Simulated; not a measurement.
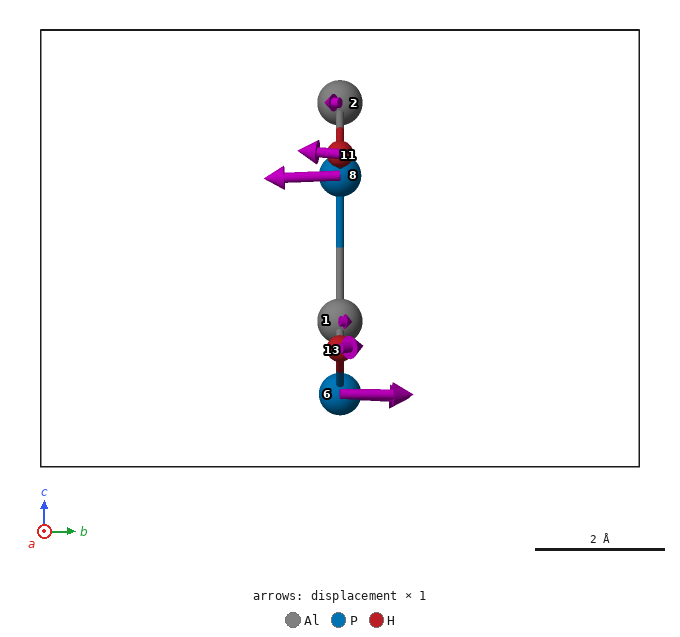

A relaxation of a wire of composition Al5P5H4. The starting structure is drawn; purple arrows show the displacements (the part carried along by the change of the cell is left out), at their true length.

Style: ball-and-stick. Shown: the cell of the calculation, with the vacuum cut short, along the a axis.

Case: armchair ribbon, 5 formula units a period, edges capped with H.

Theory: DFT PBE, scalar-relativistic, plane waves, PAW.

Input
```yaml
crystal:
  lattice:
    - [19.7, 0.0, 0.0]
    - [0.0, 9.3, 0.0]
    - [0.0, 0.0, 6.8234452108]
  atoms:
    - { symbol: Al, position: [0.5999877647, 0.4998657827, 0.3333333333] }
    - { symbol: Al, position: [0.6999755294, 0.4998657827, 0.8333333333] }
    - { symbol: Al, position: [0.4000122353, 0.4998657827, 0.3333333333] }
    - { symbol: Al, position: [0.5, 0.4998657827, 0.8333333333] }
    - { symbol: Al, position: [0.3000244706, 0.4998657827, 0.8333333333] }
    - { symbol: P, position: [0.6999755294, 0.5001342173, 0.1666666667] }
    - { symbol: P, position: [0.5, 0.5001342173, 0.1666666667] }
    - { symbol: P, position: [0.5999877647, 0.5001342173, 0.6666666667] }
    - { symbol: P, position: [0.3000244706, 0.5001342173, 0.1666666667] }
    - { symbol: P, position: [0.4000122353, 0.5001342173, 0.6666666667] }
    - { symbol: H, position: [0.7703125757, 0.5000546148, 0.7160905779] }
    - { symbol: H, position: [0.2296874243, 0.5000546148, 0.7160905779] }
    - { symbol: H, position: [0.762399658, 0.4999666288, 0.2707196121] }
    - { symbol: H, position: [0.237600342, 0.4999666288, 0.2707196121] }
basis:
  ecutwfc: 420
kpoints:
  mp_grid: { grid: [1, 1, 5] }
hamiltonian:
  xc: pbe
scf:
  occupations: { method: gaussian, width: 0.05 }
output:
  forces: true
  stress: true
  eigenvalues: true
  populations: true
  write_density: true
  write_potential: true
  elf: true
  volumetric_format: npy
relax:
  adjacent_minimum: "off"
  f_tol: 0.02
  max_steps: 45
  cell: { fix: [a, b, alpha, beta, gamma], stress_tol: 0.03 }
```

Run as
```bash
dft run input.yaml --threads 4 --pin off --max-ram 11264MiB --backend cpu --events-out ev --progress --plain --runs-dir out
```

Question: Which element moves most?

Answer: Phosphorus: up to 1.20 Å, against 0.68 Å for hydrogen.

Question: What happened in the run?

Answer: The largest moves relative to the structure's centre, 1.20 Å, are those of P8 and P10. Largest moves by element: P 1.20 Å, H 0.68 Å, Al 0.30 Å. Along the periodic axis the drawn cell goes c 6.823 → 5.602 Å (−17.9 %). Near-neighbour distances that change, for instance: Al1–P6 2.274 → 2.321 Å, Al1–P8 2.274 → 2.299 Å, P6–H13 1.420 → 1.435 Å, Al2–H11 1.600 → 1.591 Å. Among the angles between lasting bonds that change: Al2–P6–H13 120.0° → 91.6°, Al1–P6–Al2 120.0° → 93.9°, Al1–P8–Al4 120.0° → 95.4°. After 29 accepted moves (33 points after the start) the energy has fallen by 0.917 eV per cell of the calculation. Largest force component: 0.39 eV/Å at the start, 0.013 eV/Å at the end. The line search rejected the trial steps at points 12, 21, 31 of the run, counted from 0. The SCF was repeated once at an unchanged geometry on a basis and grid sized afresh for the cell, which shifted the energy by 6.2 meV per cell of the calculation at most. The run took 93 s on 4 threads of AMD EPYC 9R45 96-Core Processor (Zen 5) (shared host), peak memory 1.3 GiB.
